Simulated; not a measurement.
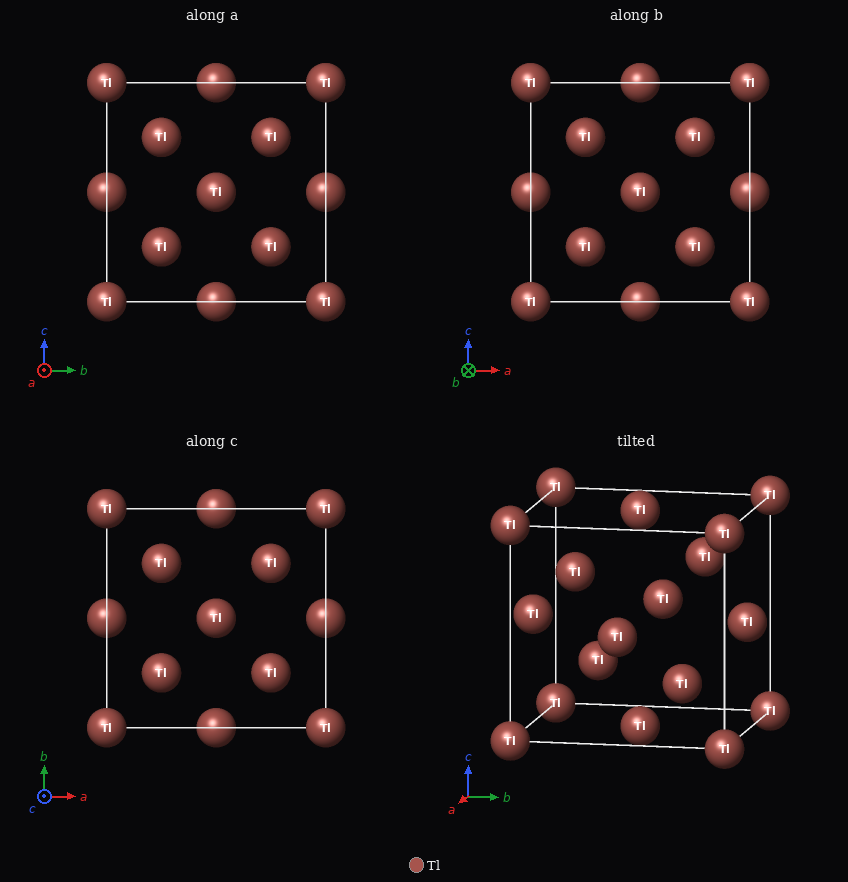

The image is a spheres-only drawing of a crystal, viewed along the a axis, along the b axis, along the c axis and slightly off an axis. Lines trace the edges of the conventional unit cell.

Lattice parameters: a = 7.372 Å, b = 7.372 Å, c = 7.372 Å, α = 90.00°, β = 90.00°, γ = 90.00°. Put a along x and b in the xy plane.

> Put the structure into a POSCAR file.

```
Tl
1.0
     7.372    0.000    0.000
     0.000    7.372    0.000
     0.000    0.000    7.372
Tl
8
Direct
  0.7500 0.7500 0.2500
  0.0000 0.5000 0.5000
  0.7500 0.2500 0.7500
  0.0000 0.0000 0.0000
  0.2500 0.7500 0.7500
  0.5000 0.5000 0.0000
  0.2500 0.2500 0.2500
  0.5000 0.0000 0.5000
```

Provenance: a structure type filled with this element by a generator (whether the element takes this form wasn't checked). Earlier steps of the study may have refined or changed the cell and positions. It was run through an electronic-structure code as a DFT input.

Cost: the revPBE equation of state behind this (2 atoms in its input) took 5.5 s on 2 threads (processor not recorded). The program was a development build.
